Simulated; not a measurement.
## What a change does: single-point calculation on GaSb

System: GaSb (Fm-3m, 2 atoms in the cell).
Method of run 1: DFT, PBE, all-electron LAPW, scalar-relativistic, no spin polarisation.

Text and figures count atoms from 1; the logs count them from 0 in places.

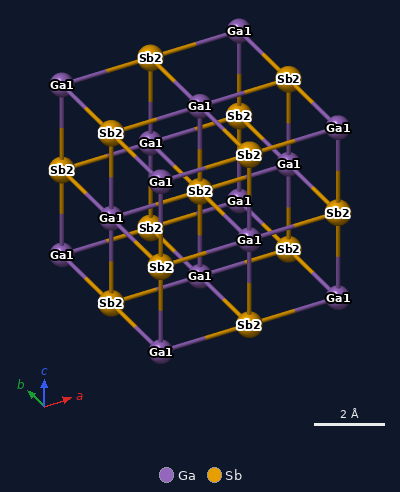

Figure 1. The structure (ball-and-stick view of the cell 4 times as large as that of the calculation, set on its symmetry axes, seen at an oblique angle; atoms are numbered from 1 in the order of the input).

## The input, run 1
```yaml
crystal:
  lattice:
    - [0.0, 2.9004533006, 2.9004533006]
    - [2.9004533006, 0.0, 2.9004533006]
    - [2.9004533006, 2.9004533006, 0.0]
  atoms:
    - { symbol: Ga, position: [0.0, 0.0, 0.0] }
    - { symbol: Sb, position: [0.5, 0.5, 0.5] }
kpoints:
  mp_grid: { grid: [3, 3, 3] }
scf:
  occupations: { method: fermi_dirac, width: 0.05 }
hamiltonian:
  xc: pbe
  pseudopotentials: { kind: all_electron, lapw: { basis_error: 0.0005 } }
output:
  forces: true
  stress: true
  eigenvalues: true
```

Hardware: 1 thread of an Arm (aarch64) CPU, shared host.

## Output, shortened to warnings, some set-up lines, iterations and results (run 1)
```
Basis set: ecut = 239.22912836300767 eV, 411 PW (Γ), exchange–correlation at level 2
Symmetry: 48 space group operations
k-points: 4 of 27
Initial density: superposition of atomic densities (chi_scale 0.1, normalization cell, long waves kept (reshape's long-wave potential 0.00 eV rms))
[...]
SCF iter   1: F=—  HF=-229267.489405 eV  |F-HF|=—  |Δ(HF+E_count)|=         —  Δρ=8.90e-3  dr2=4.47e-2  ethr=1.01e-4  ⟨swp⟩=3.0  Hψ=714  notcnv=0
SCF iter   2: F=—  HF=-229267.466912 eV  |F-HF|=—  |Δ(HF+E_count)|=   2.25e-2  Δρ=3.87e-3  dr2=5.77e-3  ethr=1.01e-4  ⟨swp⟩=2.0  Hψ=328  notcnv=0
SCF iter   3: F=—  HF=-229267.467224 eV  |F-HF|=—  |Δ(HF+E_count)|=   3.12e-4  Δρ=1.91e-3  dr2=1.27e-3  ethr=1.31e-5  ⟨swp⟩=2.0  Hψ=315  notcnv=0
SCF iter   4: F=—  HF=-229267.467671 eV  |F-HF|=—  |Δ(HF+E_count)|=   4.47e-4  Δρ=5.74e-4  dr2=2.20e-4  ethr=2.89e-6  ⟨swp⟩=2.0  Hψ=315  notcnv=0
SCF iter   5: F=—  HF=-229267.467519 eV  |F-HF|=—  |Δ(HF+E_count)|=   1.52e-4  Δρ=1.30e-4  dr2=1.11e-5  ethr=2.52e-8  ⟨swp⟩=2.0  Hψ=538  notcnv=0
SCF iter   6: F=—  HF=-229267.467519 eV  |F-HF|=—  |Δ(HF+E_count)|=   3.49e-7  Δρ=1.10e-5  dr2=7.30e-8  ethr=2.52e-8  ⟨swp⟩=2.0  Hψ=315  notcnv=0
SCF iter   7: F=-229267.467519 eV  HF=-229267.467519 eV  |F-HF|=8.67e-9  |Δ(HF+E_count)|=   8.20e-8  Δρ=2.65e-6  dr2=2.62e-9  ethr=1.66e-10  ⟨swp⟩=3.0  Hψ=327  notcnv=0
SCF 1 converged in 7 iterations: F = -229267.467519 eV  dr2 = 2.62e-9
SCF converged after 7 iterations
Free energy (F): -229267.467519 eV
Harris-Foulkes:  -229267.467519 eV  (|F-HF|=8.67e-9)
Internal energy: -229267.442454 eV  (E = F + TS)
E sigma→0 (E₀):  -229267.454987 eV
Entropy (-TS):   -0.025065 eV (-12.533 meV/atom)
Fermi energy:    12.087738 eV
--- Per-component energies (eV) ---
  E_band       = -1665.324838
  E_kinetic    = 239813.816595
  E_xc         = -6702.984137
  E_electrostatic = -462378.274912  (all electrons and nuclei)
  E_smearing   = -0.025065  (= −TS)
  E_closure    = 0.000000  (closes the sum)
  E_atoms      = -229261.009040  (free atoms, spherical and without spin; not in F)
  Σ components = -229267.467519   (vs F -229267.467519, Δ=0.00e0)
  Basis errors (estimates in eV, not in F): energy 1.7e-4 per atom: plane waves 1.7e-4 (9.0e-5 summed), levels above the bands 8.5e-56, relativity 3.9e-9, radial functions 3.3e-6, core shells 2.4e-9; eigenvalues (radial functions only) 4.2e-7; not estimated: angular momenta, meshes, grids; target …
--- Forces (eV/Å), atoms counted from 1 ---
  atom   1  Ga    -0.00000000     0.00000000     0.00000000
  atom   2  Sb     0.00000000    -0.00000000     0.00000000
  max |Σ_I F_I| component: 2.93e-30 eV/Å
--- Stress (GPa, compression-positive) ---
        3.531469       0.000000      -0.000000
        0.000000       3.531469      -0.000000
       -0.000000      -0.000000       3.531469
  P = ⅓ Tr σ = 3.5315 GPa (35.315 kbar)
```

The input of run 2 differs as follows (lines with − go, lines with + come):
```diff
-  mp_grid: { grid: [3, 3, 3] }
+  mp_grid: { grid: [5, 5, 5] }
```

Predict how the results change.

The free energy of run 2 is 237.7 meV per atom lower, which measures how much it depends on this numerical setting. The pressure goes from 3.53 to 0.24 GPa. The number of SCF iterations is the same. The irreducible k-points go from 4 to 10.

## Output, shortened to warnings, some set-up lines, iterations and results (run 2)
```
Basis set: ecut = 239.22912836300767 eV, 411 PW (Γ), exchange–correlation at level 2
Symmetry: 48 space group operations
k-points: 10 of 125
Initial density: superposition of atomic densities (chi_scale 0.1, normalization cell, long waves kept (reshape's long-wave potential 0.00 eV rms))
[...]
SCF iter   1: F=—  HF=-229267.954813 eV  |F-HF|=—  |Δ(HF+E_count)|=         —  Δρ=8.89e-3  dr2=2.22e-2  ethr=4.96e-5  ⟨swp⟩=3.0  Hψ=1842  notcnv=0
SCF iter   2: F=—  HF=-229267.942474 eV  |F-HF|=—  |Δ(HF+E_count)|=   1.23e-2  Δρ=4.67e-3  dr2=8.03e-3  ethr=4.96e-5  ⟨swp⟩=2.0  Hψ=832  notcnv=0
SCF iter   3: F=—  HF=-229267.942680 eV  |F-HF|=—  |Δ(HF+E_count)|=   2.06e-4  Δρ=2.34e-3  dr2=1.87e-3  ethr=1.82e-5  ⟨swp⟩=2.0  Hψ=797  notcnv=0
SCF iter   4: F=—  HF=-229267.942897 eV  |F-HF|=—  |Δ(HF+E_count)|=   2.17e-4  Δρ=4.52e-4  dr2=1.26e-4  ethr=2.85e-7  ⟨swp⟩=2.0  Hψ=1362  notcnv=0
SCF iter   5: F=—  HF=-229267.942890 eV  |F-HF|=—  |Δ(HF+E_count)|=   6.59e-6  Δρ=1.05e-4  dr2=7.80e-6  ethr=2.85e-7  ⟨swp⟩=2.0  Hψ=795  notcnv=0
SCF iter   6: F=—  HF=-229267.942891 eV  |F-HF|=—  |Δ(HF+E_count)|=   4.30e-7  Δρ=1.40e-5  dr2=1.20e-7  ethr=1.77e-8  ⟨swp⟩=2.5  Hψ=803  notcnv=0
SCF iter   7: F=-229267.942891 eV  HF=-229267.942891 eV  |F-HF|=1.66e-8  |Δ(HF+E_count)|=   1.86e-7  Δρ=3.75e-6  dr2=4.94e-9  ethr=2.73e-10  ⟨swp⟩=3.0  Hψ=830  notcnv=0
SCF 1 converged in 7 iterations: F = -229267.942891 eV  dr2 = 4.94e-9
SCF converged after 7 iterations
Free energy (F): -229267.942891 eV
Harris-Foulkes:  -229267.942891 eV  (|F-HF|=1.66e-8)
Internal energy: -229267.934462 eV  (E = F + TS)
E sigma→0 (E₀):  -229267.938676 eV
Entropy (-TS):   -0.008429 eV (-4.215 meV/atom)
Fermi energy:    12.130350 eV
--- Per-component energies (eV) ---
  E_band       = -1667.410732
  E_kinetic    = 239811.121514
  E_xc         = -6702.966209
  E_electrostatic = -462376.089767  (all electrons and nuclei)
  E_smearing   = -0.008429  (= −TS)
  E_closure    = 0.000000  (closes the sum)
  E_atoms      = -229261.009040  (free atoms, spherical and without spin; not in F)
  Σ components = -229267.942891   (vs F -229267.942891, Δ=0.00e0)
  Basis errors (estimates in eV, not in F): energy 1.6e-4 per atom: plane waves 1.6e-4 (8.6e-5 summed), levels above the bands 3.7e-56, relativity 3.8e-9, radial functions 5.0e-6, core shells 2.4e-9; eigenvalues (radial functions only) 4.8e-7; not estimated: angular momenta, meshes, grids; target …
--- Forces (eV/Å), atoms counted from 1 ---
  atom   1  Ga    -0.00000000     0.00000000    -0.00000000
  atom   2  Sb     0.00000000    -0.00000000     0.00000000
  max |Σ_I F_I| component: 5.78e-30 eV/Å
--- Stress (GPa, compression-positive) ---
        0.244526      -0.000000      -0.000000
       -0.000000       0.244526      -0.000000
       -0.000000      -0.000000       0.244526
  P = ⅓ Tr σ = 0.2445 GPa (2.445 kbar)
```

## The two runs side by side

| quantity | run 1 | run 2 |
| --- | --- | --- |
| outcome | converged | converged |
| free energy per atom (eV) | −114633.7338 | −114633.9714 |
| energy per atom, smearing taken to zero (eV) | −114633.7275 | −114633.9693 |
| pressure (GPa) | 3.53 | 0.24 |
| largest force (eV/Å) | 0.000 | 0.000 |
| SCF iterations | 7 | 7 |
| irreducible k-points | 4 | 10 |
| plane waves at Γ | 411 | 411 |
| wall time (shared host) | 2.6 s | 4.2 s |

For run 1: The k-point mesh is coarse for a cell of this size, so the results may not be converged.
